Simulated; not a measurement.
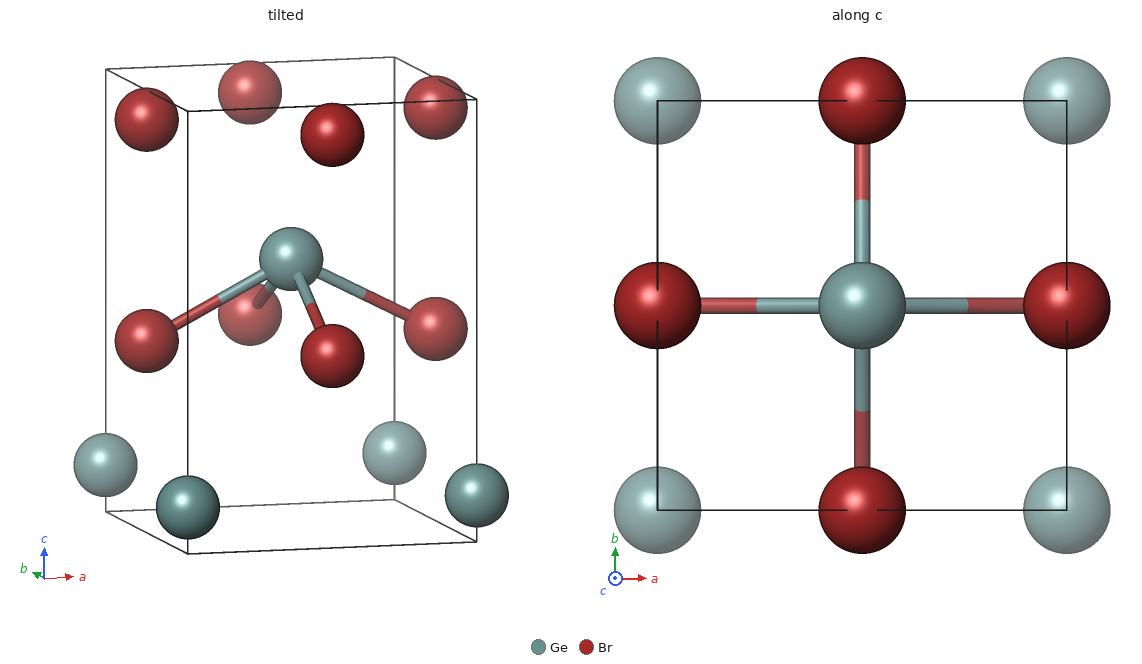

An orthographic ball-and-stick view of the structure, slightly off an axis and along the c axis. The conventional unit cell is drawn as a box. Cell: a = 4.98 Å, b = 4.98 Å, c = 7.41 Å, α = 90.00°, β = 90.00°, γ = 90.00°.

The cell started as a random cell made by a generator, so it need not be a real form of the compound. Earlier steps of the study, as a rule a relaxation of our own, may have changed the cell and positions, so they can lie some per cent off the listed ones. It was run through an electronic-structure code as a DFT input.

Q: Describe the arrangement of the atoms.

A: The formula is GeBr2. Its lattice is body-centred tetragonal, its space group I4mm (No. 107). Cell content 2 Ge, 4 Br; Z = 2. The Ge atoms are each bonded to four Br at about 2.8 Å. Br bonds to two Ge in a bent arrangement at about 2.8 Å. The contacts within bonding distance build GeBr2 layers parallel to (001).

The calculation used DFT PBE, scalar-relativistic, plane waves, PAW, with plane waves up to 420 eV, k-points about 0.22 Å⁻¹ apart, Gaussian smearing of 0.02 eV, no spin polarisation.

Q: How large a gap does the method give, if there is one?

A: A semiconductor at this level, with a gap of 1.37 eV, indirect.

Q: How charged are the atoms, by the Bader scheme?

A: Ge +1.00 e; Br -0.50 e.

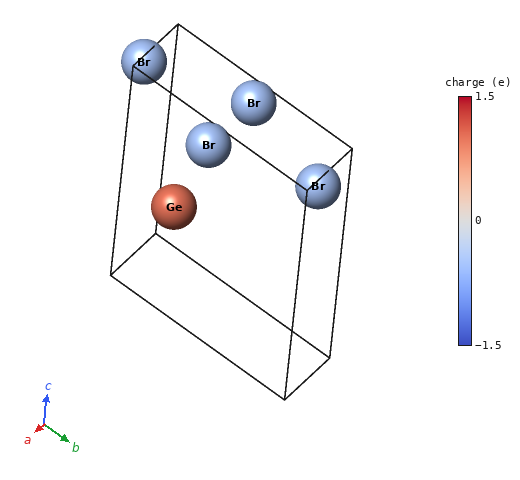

The atoms coloured by those charges. The run's cell of 3 atoms is drawn in a reduced setting, so axes and origin can differ from the first picture.

Q: Does this geometry sit at a stationary point of the energy?

A: Yes. All forces vanish to within 0.01 eV/Å. The pressure is 0.0 GPa, close to zero.

Time and hardware: the PBE single point behind this (3 atoms in its input) took 2.2 min of wall time on one thread of Intel Xeon at 2.5 GHz (Skylake/Cascade Lake), with a peak memory of 0.49 GiB. The command was `dft run input.yaml --threads 1 --pin off --max-ram 2560MiB --backend cpu --events-out ev --progress --plain --runs-dir out`. The host was shared, and the program was a development build.
